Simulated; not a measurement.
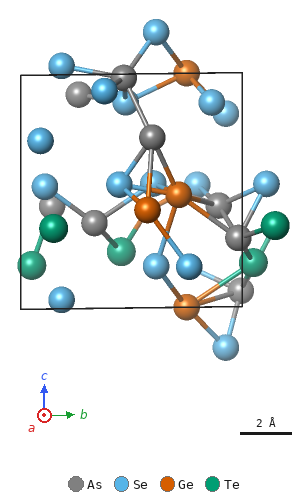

Starting frame of a dynamics run of an amorphous cell of composition Ge$_{3}$Te$_{3}$As$_{8}$Se$_{12}$ (26 atoms in the cell). A ball-and-stick model of the simulation cell, seen along the a axis. Bonds to atoms that aren't drawn are left out.

Level of theory: DFT PBE+D3(BJ), scalar-relativistic, plane waves, PAW.

Input file:
```yaml
crystal:
  lattice:
    - [8.671616, -0.0366, 0.111598]
    - [-0.0366, 8.855455, 0.056677]
    - [0.111598, 0.056677, 9.352977]
  atoms:
    - { symbol: As, position: [0.775582112, 0.4650985047, 0.983910401] }
    - { symbol: As, position: [0.237341612, 0.1415062078, 0.4389138567] }
    - { symbol: As, position: [0.3311300447, 0.2618476624, 0.9147783051] }
    - { symbol: As, position: [0.7013581502, 0.9822921627, 0.2936771934] }
    - { symbol: As, position: [0.5334529571, 0.3326955134, 0.364783344] }
    - { symbol: As, position: [0.4249707043, 0.8931739074, 0.4331235095] }
    - { symbol: As, position: [0.1223121104, 0.9934190922, 0.0675375069] }
    - { symbol: As, position: [0.8909400773, 0.5939208437, 0.7270915218] }
    - { symbol: Se, position: [0.6373473484, 0.6110221906, 0.1775856487] }
    - { symbol: Se, position: [0.6125774086, 0.86219933, 0.8740144664] }
    - { symbol: Se, position: [0.4483354922, 0.5984433998, 0.5308271036] }
    - { symbol: Se, position: [0.7585519922, 0.184335843, 0.0384649703] }
    - { symbol: Se, position: [0.1091291769, 0.7965038918, 0.5230388578] }
    - { symbol: Se, position: [0.514899927, 0.4736085389, 0.879543621] }
    - { symbol: Se, position: [0.8020104892, 0.4453044684, 0.5280854805] }
    - { symbol: Se, position: [0.6134324456, 0.1091430387, 0.522790451] }
    - { symbol: Se, position: [0.0582338988, 0.3779735032, 0.9284594106] }
    - { symbol: Se, position: [0.2456944787, 0.9257771848, 0.8256947484] }
    - { symbol: Se, position: [0.9817092663, 0.7605035993, 0.1729813816] }
    - { symbol: Se, position: [0.9280528662, 0.0891863525, 0.7188087635] }
    - { symbol: Ge, position: [0.3980316371, 0.7488414149, 0.0005330172] }
    - { symbol: Ge, position: [0.7446431909, 0.7128671914, 0.4811674464] }
    - { symbol: Ge, position: [0.0023767597, 0.5722704027, 0.4177748492] }
    - { symbol: Te, position: [0.977652943, 0.1485340754, 0.3441834025] }
    - { symbol: Te, position: [0.2530175075, 0.4538572286, 0.2410893996] }
    - { symbol: Te, position: [0.4108707096, 0.0498614109, 0.1872115241] }
  symmetry: { detect: false }
basis:
  ecutwfc: 320
kpoints:
  mp_grid: { grid: [1, 1, 1], shift: [0.25, 0.25, 0.25] }
hamiltonian:
  xc: pbe
  dispersion: d3bj
scf:
  occupations: { method: fermi_dirac, width: 0.1637 }
  lower_state_search: "off"
  convergence: { dr2_threshold: 1.0e-06 }
output:
  forces: true
  stress: true
md:
  timestep: 3.0
  n_steps: 24
  ensemble: nvt_langevin
  friction: 0.03
  temperature: 1900.0
  initial_velocities: maxwell_boltzmann
  seed: 26382
```

Launched with:
```bash
dft run input.yaml --threads 2 --pin off --max-ram 5120MiB --backend cpu --events-out ev --progress --plain --runs-dir out
```

> What does the trajectory do?

Over the second half the temperature averages 2300 K (spread ±147 K). The potential energy in the second half lies on average 15.5 meV per atom below the first frame. The mean pressure there is −1.2 GPa. Root-mean-square distances from the starting positions over the second half, with the common drift of all atoms taken out: Ge 0.41 Å, As 0.37 Å, Se 0.33 Å, Te 0.20 Å. The run lasts only 72 fs, too short to tell vibration from diffusion.

Along the run:

```
time (fs)  potential energy (meV/atom)  T (K)  p (GPa)
      0.0                          0.0   1827     -0.2
      6.0                          6.5   1555     -0.5
     12.0                          5.6   1449     -0.7
     18.0                         -1.1   1833     -0.9
     24.0                        -10.6   2284     -1.2
     30.0                        -20.2   2636     -1.2
     36.0                        -25.2   2148     -1.6
     42.0                        -24.4   2292     -1.7
     48.0                        -17.4   2152     -1.6
     54.0                        -13.3   2129     -1.4
     60.0                        -10.7   2303     -1.0
     66.0                        -10.5   2397     -0.7
     72.0                         -6.7   2401     -0.2
```

The paths of the atoms:

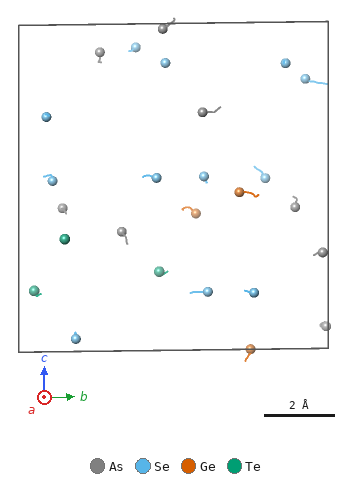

Limits of the set-up: the cutoff lies below the recommended one.

Timing: the PBE+D3(BJ) dynamics run behind this (26 atoms in its input) took 1.7 min on 2 threads of Intel Xeon 6975P-C (Granite Rapids). The host was shared, so the time is rough. The program was a development build.
